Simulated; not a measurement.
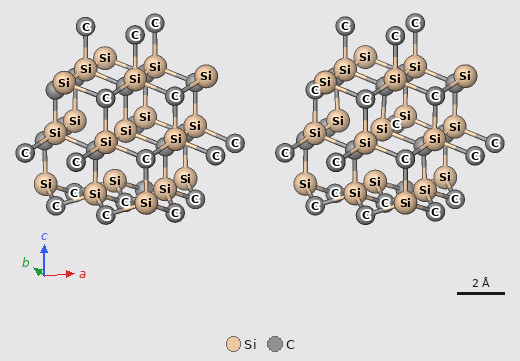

Two geometries of a defect cell of composition Si48C47, drawn at one scale. One is the start of a relaxation, the other its converged end. The picture is a ball-and-stick view of the atoms within 5.0 Å of the atom that moves most (axes of the cell of the calculation (origin shifted)), seen slightly off an axis.

Computed with an electronic-structure code, DFT, PBEsol, PAW, plane waves. Settings: plane-wave cutoff 420 eV; k-point mesh 1 × 1 × 1; mesh shifted by (0.25, 0.25, 0.25); collinear spin; atoms relaxed in a fixed cell; force threshold 0.03 eV/Å; at most 80 steps.

Question: Which one is relaxed?

Answer: The right one is the relaxed one. The energy falls by 1.704 eV per cell of the calculation in 10 accepted moves (12 points after the start). The largest force component goes from 2.4 to 0.012 eV/Å. The line search rejected the trial steps at points 8, 10 of the run, counted from 0. The atom that moves furthest is a Si atom (0.17 Å along [−3 2 1]). Largest moves by element: Si 0.17 Å, C 0.14 Å. The cell stays as it was. Among the contacts that change: C–Si 1.976 → 1.892 Å, C–Si 1.812 → 1.882 Å, C–Si 1.864 → 1.932 Å, C–Si 1.949 → 1.891 Å. Among the angles between lasting bonds that change: Si–C–Si 111.4° → 106.7°, C–Si–C 109.0° → 104.6°, C–Si–C 107.5° → 111.5°. The run took 18 s on 1 × NVIDIA GB300 Max-Q with 32 threads of Arm Neoverse-V2, peak memory 2 GiB.
